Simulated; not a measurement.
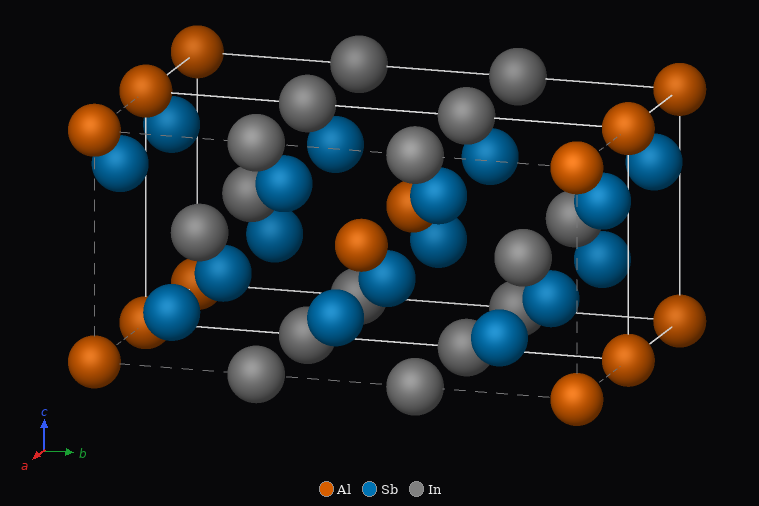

A spheres-only rendering, viewed from a general direction. The conventional unit cell (solid box) is repeated to 2×1×1 cells.

AlIn₂Sb₃, space group Imm2 (No. 44), a = 4.54 Å, b = 13.62 Å, c = 6.42 Å, α = 90.00°, β = 90.00°, γ = 90.00°.

Level of theory and settings: difference of finished runs, DFT, HSE06, plane waves, PAW, plane-wave cutoff 420 eV.

### How large a gap does the method give, if there is one?

A semiconductor at this level, with a gap of 0.87 eV.

The starting point was a structure type filled with these elements by a generator (whether the compound takes this form wasn't checked). Earlier steps of the study, as a rule a relaxation of our own, may have changed the cell and positions, so they can lie some per cent off the listed ones. The program was used for an electronic-structure calculation on it.
